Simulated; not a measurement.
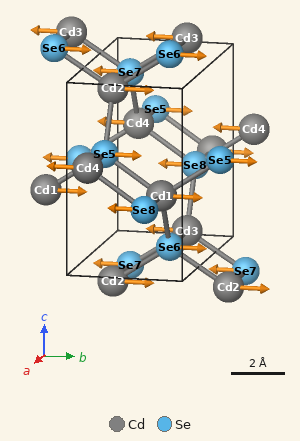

Lattice vibrations of a crystal of CdSe (a generated structure), space group Pnma (No. 62), at the zone centre. The optical levels lie at 23, 29, 45, 47, 48, 63, 72, 109, 113, 122, 128, 142, 146, 154, 158, 160, 168, 179, 181, 192, 204 cm⁻¹. One mode is drawn. The orange arrows are the displacements of the atoms (eigenvector over the root of the mass), of arbitrary overall length and sign. Style: ball-and-stick. Shown: the cell of the calculation, slightly off an axis.

All numbers below come from DFT PBE, scalar-relativistic, plane waves, PAW. Settings: plane-wave cutoff 420 eV; k-point mesh 4 × 6 × 4; occupations fixed; no spin polarisation.

Frequencies are those without the non-analytic (LO–TO) term.

### To which level does it belong?

The level at 48 cm⁻¹. This is the B₃g mode, optical level 5 of 21, counted from below, Raman-active by symmetry. All motion is along b; atoms of one kind move against one another, with no net shift of any sublattice; it mainly bends the Cd–Se bonds; the kinetic energy is shared as Cd 64 %, Se 36 %.

Timing: the PBE phonon run behind this took 13 min of wall time on 4 threads of Intel Xeon Platinum 8259CL (Skylake/Cascade Lake), with a peak memory of 4.8 GiB. Launch command: `dft run input.yaml --threads 4 --pin off --max-ram 8192MiB --backend cpu --events-out ev --progress --plain --runs-dir out`. The host was shared, and the program was a development build.
